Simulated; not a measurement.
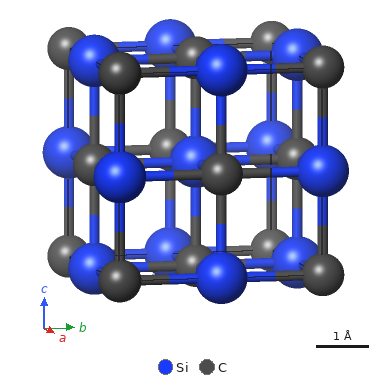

This ball-and-stick model is shown slightly off an axis. Thin lines show the conventional unit cell, with boundary atoms drawn in all their periodic places. Cell: a = 4.06 Å, b = 4.06 Å, c = 4.06 Å, α = 90.00°, β = 90.00°, γ = 90.00°.

The model was built from a structure type filled with these elements by a generator (whether the compound takes this form wasn't checked). Earlier steps of the study may have refined or changed the cell and positions. It was the input of a calculation with the program.

Question: Explain the picture.

Answer: Its composition is SiC. Space group: Fm-3m (No. 225). Lattice: face-centred cubic. The arrangement is known as rock salt (NaCl type). One cell contains 4 Si, 4 C, 8 atoms in all. About every Si there are six C in an octahedral arrangement at about 2.0 Å. Around each C lie six Si in an octahedral arrangement at about 2.0 Å. The bonds build a three-dimensional framework.

Method used: DFT PBE, scalar-relativistic, plane waves, PAW. It ran with a basis cut at 420 eV, k-points about 0.11 Å⁻¹ apart, Gaussian smearing of 0.1 eV, no spin polarisation.

Question: Does it come out as a metal, or with a gap?

Answer: No gap: in this calculation bands cross the Fermi level.

Question: Predict the Bader charges.

Answer: Si +2.74 e; C -2.74 e.

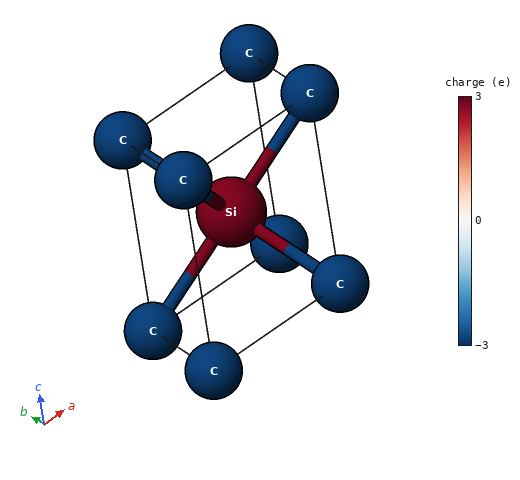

The atoms coloured by those charges. The run's cell of 2 atoms is drawn, so axes and origin can differ from the first picture.

Question: Are forces and stress small enough to call this relaxed?

Answer: Yes. All forces vanish to within 0.01 eV/Å. The pressure is 0.0 GPa, close to zero.

Run time: the PBE single point behind this (2 atoms in its input) took 20 s on one thread of Arm Neoverse V2, with a peak memory of 0.34 GiB. The command was `dft run input.yaml --threads 1 --pin off --max-ram 2560MiB --backend cpu --events-out ev --progress --plain --runs-dir out`. The host was shared, so the time is rough. The program was a development build.
